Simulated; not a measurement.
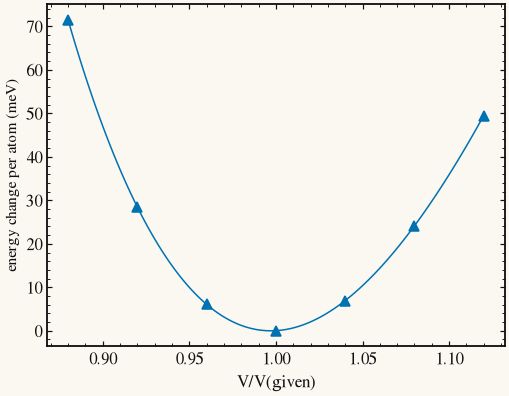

The figure shows the energy change per atom against V/V(given).

Method: plane-wave DFT, scalar-relativistic PAW made under PBE with cores redone for the functional, no dispersion; the given relaxed cell is scaled uniformly, energy at zero smearing counts from the unscaled cell, pressure at the given Fermi-Dirac smearing is positive in compression. Level: RPBE, no spin polarisation.

Q: For which of these solids was it computed?
A. Se, P6/mmm (No. 191), 22.1 Å³/atom
B. Ca, Im-3m (No. 229), 44.5 Å³/atom
C. Rh, P6/mmm (No. 191), 14.8 Å³/atom

A: A, Se: energy change per atom from 0.00 meV to 71.46 meV, V0 22.07 Å³/atom, B0 59.2 GPa. The others give: Ca, energy change per atom from 0.00 meV to 38.02 meV, V0 44.5 Å³/atom, B0 15.9 GPa; Rh, energy change per atom from 0 meV to 182 meV, V0 14.71 Å³/atom, B0 222 GPa.

Cost: 21 timed runs behind this (RPBE equation of state) needed 0.58 to 6.7 s of wall time each (median 1.3 s), on 2 threads (processor not recorded). The program was a development build.
